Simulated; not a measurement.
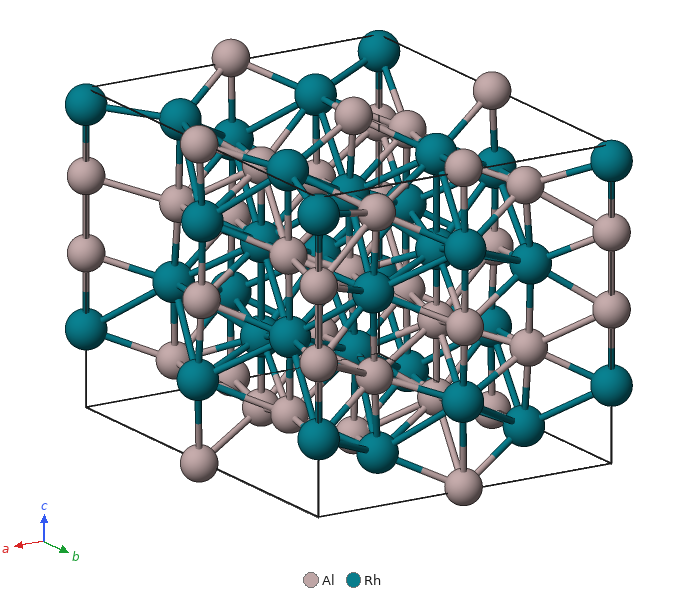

Ball-and-stick representation of a periodic structure, projected from a general direction. One conventional unit cell is framed, with atoms on its boundary repeated.

AlRh, space group R3m (No. 160), a = 8.57 Å, b = 8.57 Å, c = 10.49 Å, α = 90.00°, β = 90.00°, γ = 120.00°.

The numbers come from DFT PBE, scalar-relativistic, plane waves, PAW, using a basis cut at 420 eV, k-points about 0.21 Å⁻¹ apart, Gaussian smearing of 0.1 eV, no spin polarisation.

Does it come out as a metal, or with a gap?

No gap: in this calculation bands cross the Fermi level.

Give the pressure and its sign.

The computed pressure is 0.6 GPa (compressed: it would expand).

It derives from a structure type filled with these elements by a generator (whether the compound takes this form wasn't checked). Earlier steps of the study, as a rule a relaxation of our own, may have changed the cell and positions, so they can lie some per cent off the listed ones. A calculation with the program used it as input.

Time and hardware: the PBE single point behind this (16 atoms in its input) took 89 s on 4 threads of Arm Neoverse V1, with a peak memory of 1.5 GiB. The host was shared, so the time is rough. The program was a development build.
